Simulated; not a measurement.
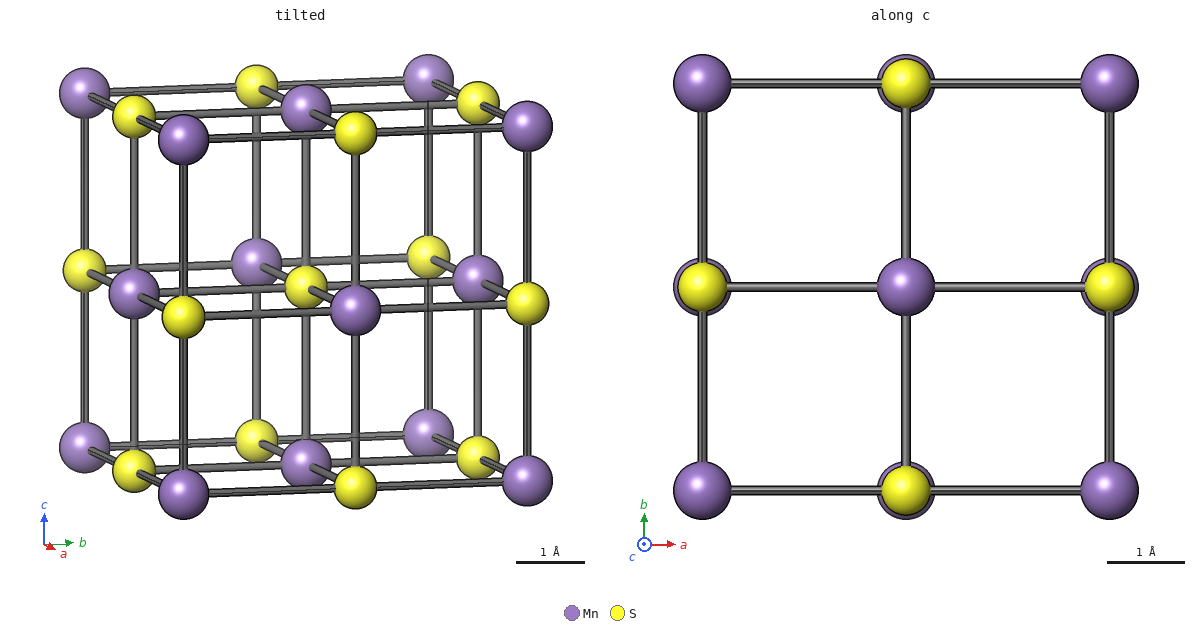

Structure drawing (ball-and-stick), viewed slightly off an axis and along the c axis. The edges of the conventional unit cell are marked. Cell: a = 5.29 Å, b = 5.29 Å, c = 5.29 Å, α = 90.00°, β = 90.00°, γ = 90.00°.

The structure is a generated cell, made by putting these elements into a known structure type (the compound may or may not exist in this form); no relaxation was done. It was run through an electronic-structure code as a DFT input.

Give a description of the structure.

The stoichiometry is MnS. It is face-centred cubic, space group Fm-3m (No. 225). Type of structure: rock salt (NaCl type). Cell content 4 Mn, 4 S; Z = 4. Mn is linked to six S in an octahedral arrangement at about 2.6 Å. S bonds to six Mn in an octahedral arrangement at about 2.6 Å. The bonds build a three-dimensional framework.

Theory: DFT, PAW plane waves, r2SCAN. Numerical settings: a plane-wave cutoff of 500 eV, k-points about 0.33 Å⁻¹ apart, Fermi-Dirac smearing of 0.019 eV, collinear spins.

Which atoms carry magnetic moments in this run, and how do they order?

The state reached is antiferromagnetic. Sizes: Mn 4.4 μB; net moment 0.0 μB in the run's cell of 4 atoms.

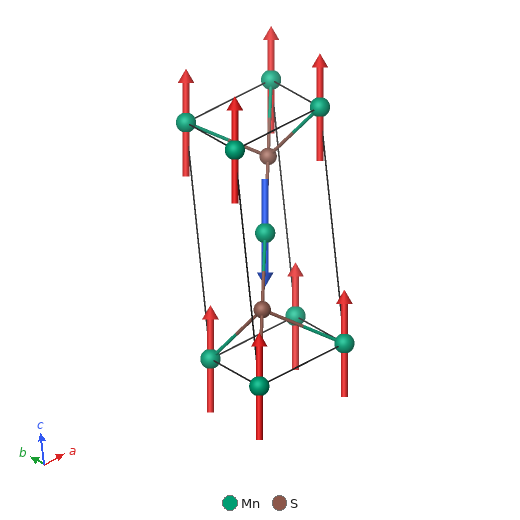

Site moments above 0.25 μB as arrows, small induced ones on non-metal atoms left out (red along the largest or up, blue against, purple across). The run's cell of 4 atoms is drawn in a reduced setting, so axes and origin can differ from the first picture.

Does it come out as a metal, or with a gap?

A semiconductor at this level, with a gap of 1.92 eV on the k-mesh.

What are the atomic charges by Bader's partition?

Mn +1.29 e; S -1.29 e.

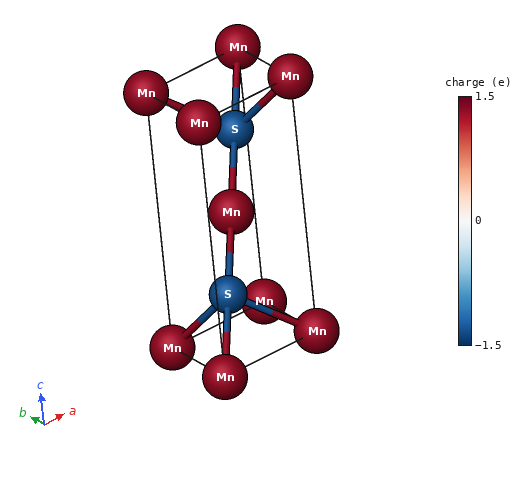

The atoms coloured by those charges. The run's cell of 4 atoms is drawn in a reduced setting, so axes and origin can differ from the first picture.

Does this geometry sit at a stationary point of the energy?

No. All forces vanish to within 0.01 eV/Å. The pressure is -5.1 GPa, so the cell would contract.

Cost: the run behind this (4 atoms in its input) took 84 s of wall time on one thread (processor not recorded). The program was a development build.
